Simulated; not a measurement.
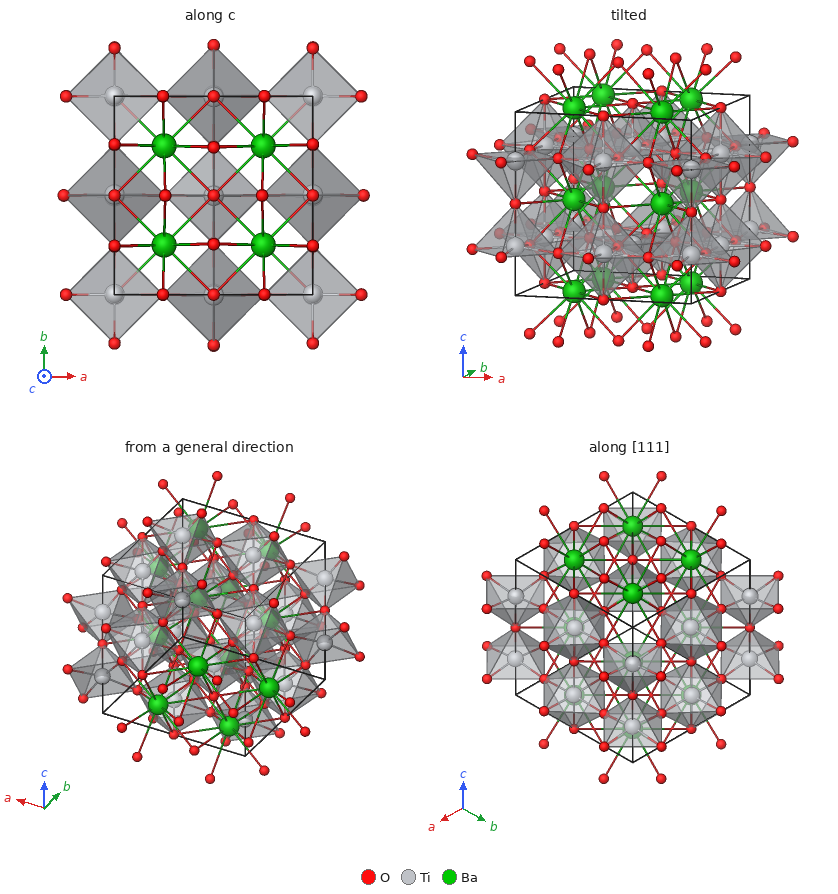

Polyhedral model, viewed along the c axis, slightly off an axis, from a general direction and along [111]. The outline marks the drawn cell (a repeat of the simulation cell). Some atoms of the next cells are drawn as well.

The box has a = 8.012 Å, b = 8.012 Å, c = 8.012 Å, α = 90.00°, β = 90.00°, γ = 90.00°.

The composition is Ba₄Ti₄O₁₁.

### What does the coordination shell of Ba look like?

Each Ba has eleven O at about 2.8 to 2.9 Å.

### Which atoms are bonded to O?

Each O has four Ba and two Ti in a distorted octahedral arrangement (about 2.8 to 2.9 Å to Ba, 1.9 to 2.1 Å to Ti).

### How far does the bonding extend?

The bonds build a three-dimensional framework.

The structure was taken from a structure as deposited in the Crystallography Open Database, repeated into a supercell with a point defect put in. Earlier steps of the study may have refined or changed the cell and positions. The program was used for an electronic-structure calculation on it.

The run behind this (19 atoms in its input) took 54 s of wall time on 4 threads of Intel Xeon Platinum 8488C (Sapphire Rapids), with a peak memory of 1.8 GiB. The host was shared, and the program was a development build.
